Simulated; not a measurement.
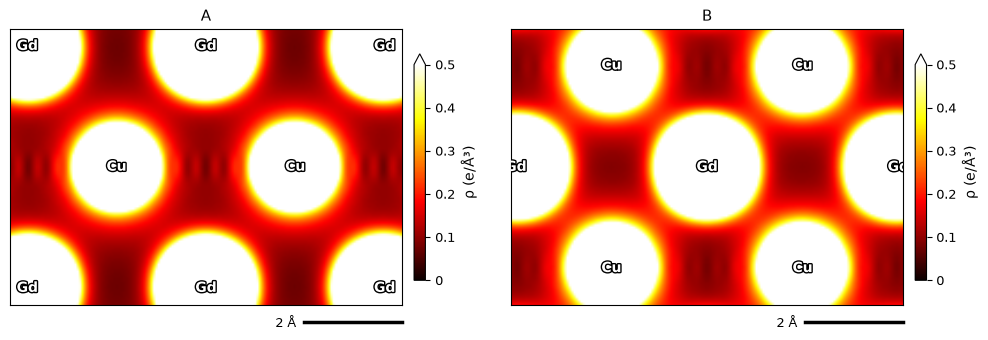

GdCu. The valence pseudo-density of two cells that differ in size and shape, on the (110) plane of each (indices in the axes of the calculation cell), at one length scale and on one colour scale: A has 24.0 Å³ an atom and B 22.8.

Computed with DFT PBE, scalar-relativistic, plane waves, PAW.

### What changes from the larger cell to the smaller?

From the larger cell to the smaller, the shortest Gd–Cu contact goes from 3.07 to 2.84 Å, and the density at its midpoint from 0.16 to 0.22 e/Å³; the pressure goes from −4.7 to 4.5 GPa.

Cost: of two timed runs behind this (PBE single point), the shorter needed 32 s of wall time and the longer 35 s, on 4 threads of Intel Xeon at 2.7 GHz. Shared hosts; development build.
